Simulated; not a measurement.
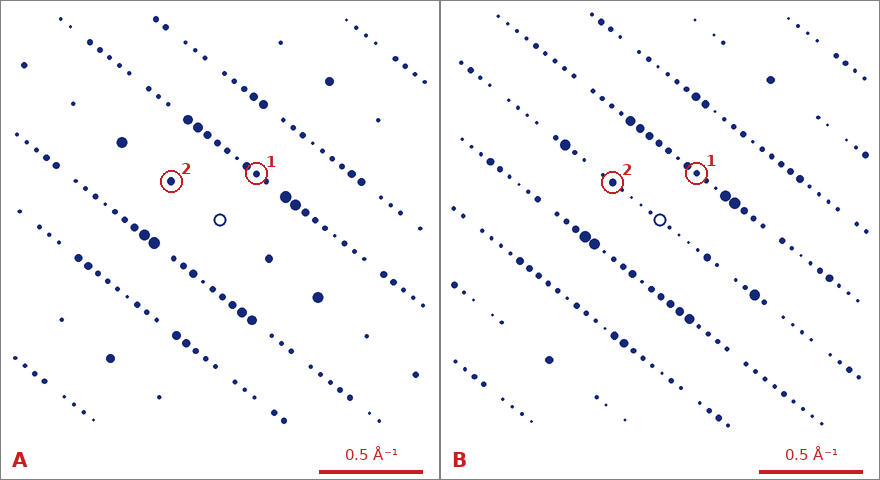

Kinematic electron diffraction patterns (300 kV, B = 0.5 Å², same scale) along [100] of the run's own cell, for the start and the end of one relaxation of NaCl with the program, DFT PBE, scalar-relativistic, plane waves, PAW. k mesh 9×9×3. The start is a generated model structure, and the relaxation ends in the nearest stationary point of its symmetry, not necessarily the ground state. Spot 1 is 0 -1 0 and spot 2 is 0 0 -5 in both.

Start structure:

```
Na Cl
1.0
     4.02673    0.00000    0.00000
    -2.01337    3.48725    0.00000
     0.00000    0.00000   16.43909
Na Cl
5 5
Direct
  0.00000 0.00000 0.00000
  0.33333 0.66667 0.20000
  0.66667 0.33333 0.40000
  0.00000 0.00000 0.60000
  0.66667 0.33333 0.80000
  0.66667 0.33333 0.10000
  0.00000 0.00000 0.30000
  0.33333 0.66667 0.50000
  0.33333 0.66667 0.70000
  0.33333 0.66667 0.90000
```

### Which pattern belongs to the start structure, and which to the relaxed one?

A is the start: its cell gives d(1) = 3.487 Å, d(2) = 3.288 Å and an angle of 90.0°. B is the relaxed structure, with d(1) = 3.449 Å (-1.1 %), d(2) = 3.400 Å (+3.4 %) and 90.0°.

### Name reflections whose intensity changes strongly on relaxation.

0 0 11, 0 0 9, 0 1 8 come into sight; 0 1 -14 goes from 8.8 to 19 % of the strongest spot; 0 1 -13 goes from 13 to 6.6 % of the strongest spot.

### Summarise the relaxation behind the change.

The volume changed by +1.2 % to 23.35 Å³ an atom; with the mean shift removed, the atoms moved by up to 0.13 Å relative to the cell; the space group stayed P-3m1 (No. 164); the free energy fell by 9.5 meV an atom. Relaxed cell: a = 3.983 Å, b = 3.983 Å, c = 16.998 Å, α = 90.00°, β = 90.00°, γ = 120.00°.

Time and hardware: the PBE cell relaxation behind this (10 atoms in its input) took 1.7 min of wall time on one thread of Intel Xeon Platinum 8488C (Sapphire Rapids), with a peak memory of 0.65 GiB. Command: `dft run input.yaml --threads 1 --pin off --max-ram 2560MiB --backend cpu --events-out ev --progress --plain --runs-dir out`. The host was shared with other jobs. The program was a development build.
